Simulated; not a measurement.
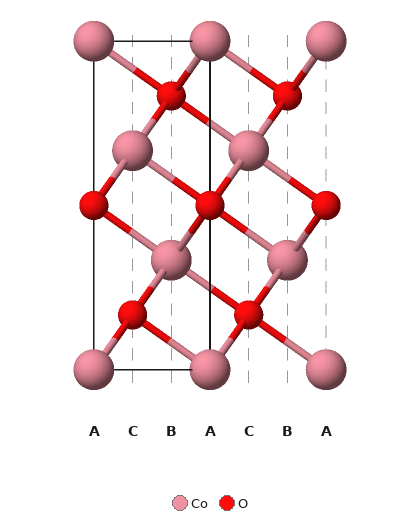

Projection along an edge of the hexagonal mesh, stacking direction [111] upwards. The dashed lines mark the three columns A (0, 0), B (1/3, 2/3) and C (2/3, 1/3). The box is the hexagonal cell of the face-centred cubic lattice. The sequence starts with the first layer at or above the cell's origin.

System CoO (space group Fm-3m, No. 225); source of the atomic positions: the geometry relaxed with DFT r2SCAN, scalar-relativistic, plane waves, PAW; the starting structure was generated, so it need not be a known form of this composition.

Q: Read off the stacking sequence over one period.

A: Co(A) – O(C) – Co(B) – O(A) – Co(C) – O(B) (six layers in 7.29 Å).

Q: How are the O layers alone stacked?

A: O layers alone: CAB, the cubic close-packed type.

Q: Which positions between or in the O layers do the other atoms fill?

A: Co: three octahedral sites, counted in one hexagonal cell.

Cost: the r2SCAN cell relaxation behind this (2 atoms in its input) needed 52 s (wall time) on one thread of Arm Neoverse V2, with a peak memory of 0.43 GiB. The host was shared with other jobs. The program was a development build.
